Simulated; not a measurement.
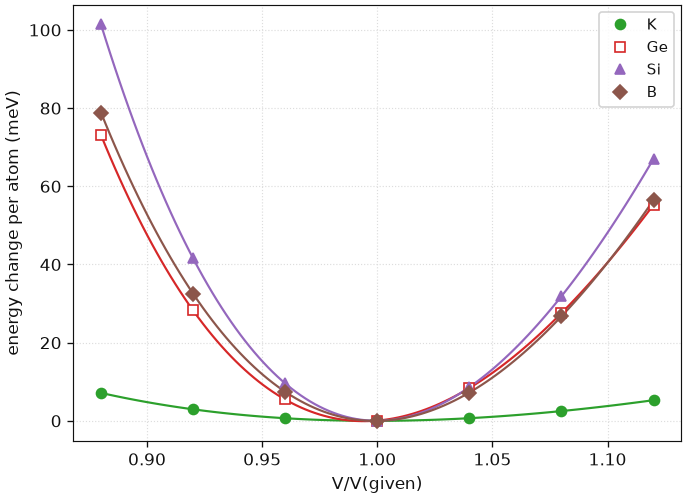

**Figure.** Energy change per atom against V/V(given), with one curve for each element, for B, Ge, K and Si (all in space group Fd-3m (No. 227)).

Settings that differ: K: k mesh 9×9×9, smearing width 0.1 eV; Ge: k mesh 9×9×9, smearing width 0.05 eV; Si: k mesh 9×9×9, smearing width 0.05 eV; B: k mesh 22×22×22, smearing width 0.1 eV; V(given) differs: K 111.83 Å³/atom, Ge 24.04 Å³/atom, Si 20.47 Å³/atom, B 8.32 Å³/atom.

The fitted equilibrium volumes, smallest first, are B 8.3, Si 20.5, Ge 23.9, K 111.7 Å³/atom. The fitted bulk moduli, smallest first, are K 1, Ge 59, Si 89, B 177 GPa.

Method: plane-wave DFT, scalar-relativistic PAW made under PBE with cores redone for the functional, no dispersion; the given relaxed cell is scaled uniformly, energy at zero smearing counts from the unscaled cell, pressure at the given Fermi-Dirac smearing is positive in compression. Level: PBE, no spin polarisation.

```
    setting   value
wave cutoff  420 eV
```

Input of one of the runs behind the figure:
```
crystal:
  lattice:
    - [0.0, 2.6213737957, 2.6213737957]
    - [2.6213737957, 0.0, 2.6213737957]
    - [2.6213737957, 2.6213737957, 0.0]
  atoms:
    - { symbol: Si, position: [0.5, 0.5, 0.5] }
    - { symbol: Si, position: [0.75, 0.75, 0.75] }
hamiltonian:
  xc: pbe
  pseudopotentials:
    kind: paw
    paw:
      Si: "pseudopotentials/Si.paw"
basis:
  ecutwfc: 420
  fft_grid_basis: typed
kpoints:
  mp_grid: { grid: [9, 9, 9], shift: [0, 0, 0] }
magnetization:
  spin_polarized: false
scf:
  occupations: { method: fermi_dirac, width: 0.05 }
output:
  stress: true
```

Run times: 28 timed runs behind this (PBE equation of state; inputs of 2 atoms) needed 0.9 to 8.7 s of wall time each (median 3.5 s), on one thread (processor not recorded). The program was a development build.
